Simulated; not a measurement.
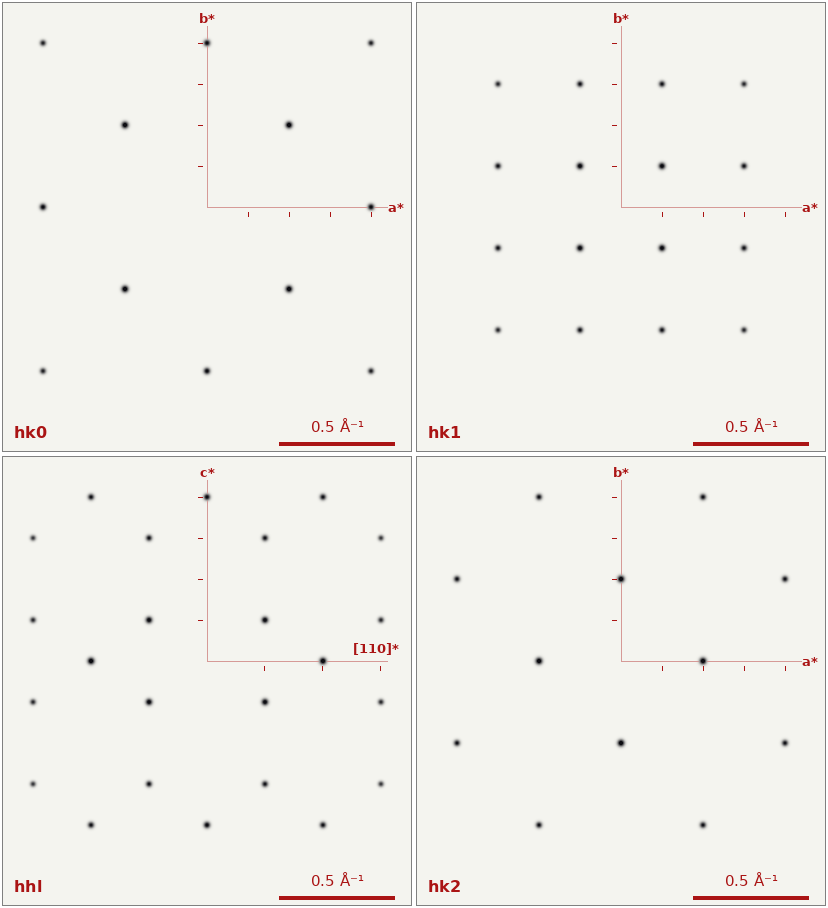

Simulated precession-type sections (X-rays; kinematic intensities, B = 0.5 Å²). The ticks mark integer indices of the conventional cell.

> What cell do the layers give?

a* = 0.180, b* = 0.180, c* = 0.180 Å⁻¹; the cell is cubic with a = 5.57 Å.

> Which reflection conditions do the layers show?

Reflections are present only under these conditions. hkl: h + k = 2n, h + l = 2n; hk0: h = 2n, h + k = 4n; hhl: h + l = 2n; h00: h = 4n. The lattice is face-centred (F). Further gaps, such as 2 2 2, 4 4 2, come from atoms on special positions, not from the group's general conditions.

> Which space groups fit?

The intensities have Laue symmetry m-3m (the hk0 layer shows 4mm, hk1 shows 4mm). With these conditions only Fd-3m (No. 227) fits. The compound is Ti. Structure: coordinates from a relaxation with the program, DFT, r2SCAN, plane waves (500 eV) with PAW, scalar-relativistic; the starting structure was generated, so it need not be a known form of this composition.

The r2SCAN relaxation behind this (2 atoms in its input) took 32 s on one thread of Intel Xeon Platinum 8259CL (Skylake/Cascade Lake). Command: `dft run input.yaml --threads 1 --pin off --max-ram 3584MiB --backend cpu --events-out ev --progress --plain --runs-dir out`. The host was shared, so the time is rough. The program was a development build.
